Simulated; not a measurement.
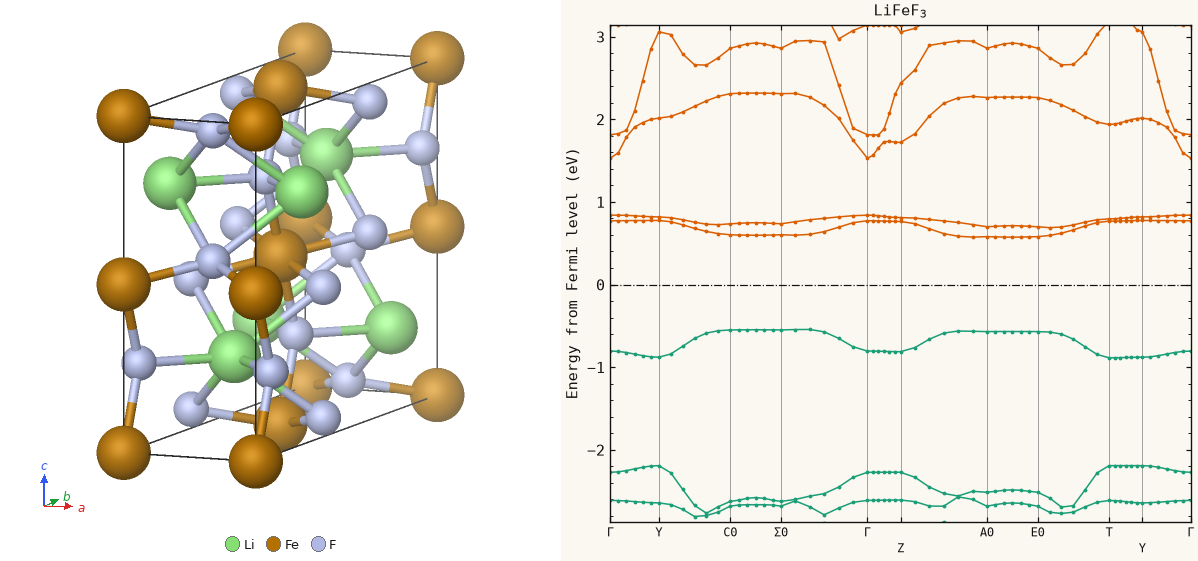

Band structure, beside the structure. Energies are counted from the Fermi level. The path runs straight from each named point to the next. The path has few k points, so lines between them are rough.

System: LiFeF₃, space group Cmcm (No. 63), 10 atoms in the cell, a structure borrowed from another compound.

Method: DFT with r2SCAN, PAW plane waves, spin-polarised, 6×6×3 k mesh, Fermi-Dirac smearing of 0.1 eV.

**Read off the fundamental gap and say whether it is direct.**

The bands leave a gap. The gap along this path is 1.12 eV, from the valence-band top between Σ0 and Γ to the conduction-band bottom between A0 and E0; the smallest direct gap, between Z and A0, is only slightly larger at 1.14 eV.

**The run is spin-polarised and the atoms carry moments, yet one set of bands shows. Why?**

The order is antiferromagnetic: the moments cancel, and along this path the two spins have the same bands.

**What are the direct gaps at C0, E0 and A0?**

The direct gaps are 1.15 eV at C0, 1.15 eV at E0 and 1.15 eV at A0.

Gaps of Fe, Co and Ni magnets come out somewhat low on these PAW datasets. The structure was built from a prototype or by substitution, so it need not be a known phase. The cell is at 11 GPa in this functional.

The run behind this (10 atoms in its input) took 87 s of wall time on 2 threads (processor not recorded). The program was a development build.
